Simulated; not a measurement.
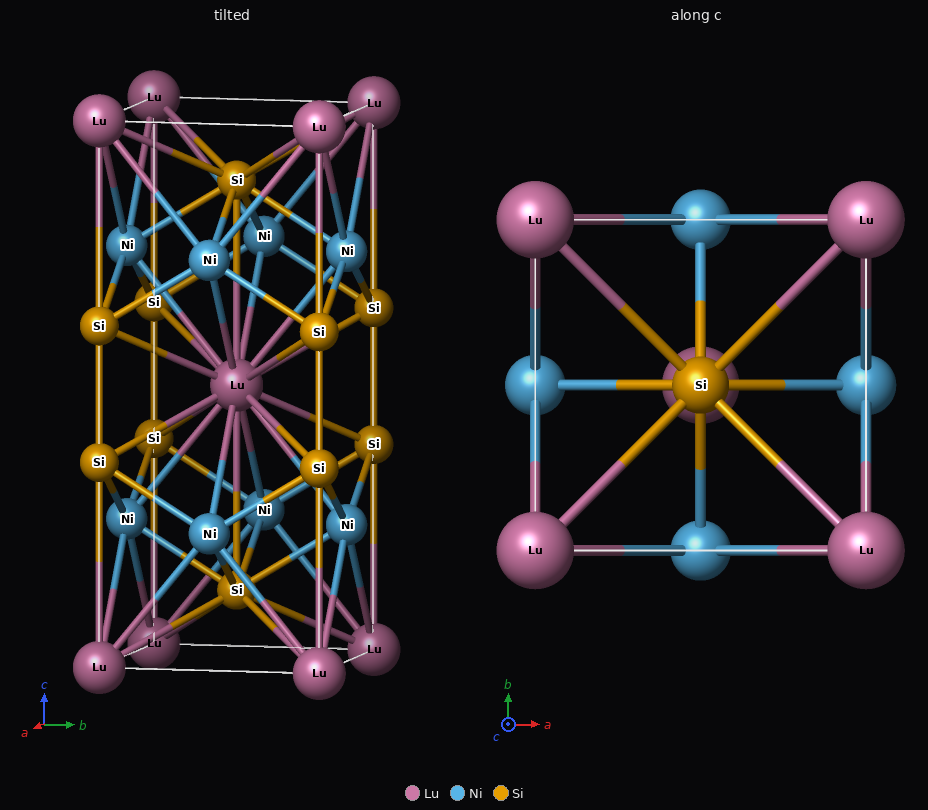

An orthographic ball-and-stick view of the structure, slightly off an axis and along the c axis. The wireframe shows the conventional unit cell.

LuSi2Ni2, ThCr₂Si₂ type, space group I4/mmm (No. 139), a = 3.917 Å, b = 3.917 Å, c = 9.508 Å, α = 90.00°, β = 90.00°, γ = 90.00°. It goes back to a structure type known for this compound. Earlier steps of the study may have refined or changed the cell and positions. It was run through an electronic-structure code as a DFT input.

This one geometry was computed with an electronic-structure code (DFT, plane waves, PAW) at four levels of theory: LDA, PBE with spin-orbit coupling, r2SCAN and PBEsol.

Q: Which level gives the highest pressure at this volume, and what does that say about its equilibrium volume?

A: Highest: PBE with spin-orbit coupling (-0.1 GPa), which points to the largest equilibrium volume. Lowest, with the smallest volume: LDA (-9.5 GPa). Levels within 0.5 GPa of each other can't be told apart.

Q: How does the band gap change with the level of theory?

A: All levels give a metal.

Q: Collect the results in a table.

A:
| level | cutoff (eV) | k-mesh of the run's cell | gap (eV) | pressure (GPa) | absolute moment (μB/atom) |
| --- | --- | --- | --- | --- | --- |
| LDA | 420 | 10×10×10 | metal | -9.5 | 0.00 |
| PBE with spin-orbit coupling | 420 | 10×10×10 | metal | -0.1 | 0.00 |
| r2SCAN | 500 | 10×10×10 | metal | -3.5 | 0.04 |
| PBEsol | 420 | 10×10×10 | metal | -5.2 | 0.00 |

Gaps are taken on the k-mesh, the band path or extra points of each run.

Wall times with 5 atoms in the input: LDA single point, 19 s; PBEsol single point, 21 s; r2SCAN single point, 88 s; PBE single point with spin-orbit coupling, 3.8 min. They ran on 4 threads of Arm Neoverse V1. Launch command: `dft run input.yaml --threads 4 --pin off --max-ram 8192MiB --backend cpu --events-out ev --progress --plain --runs-dir out`. The times give a sense of scale, and aren't a controlled comparison. The hosts were shared, and the program was a development build.
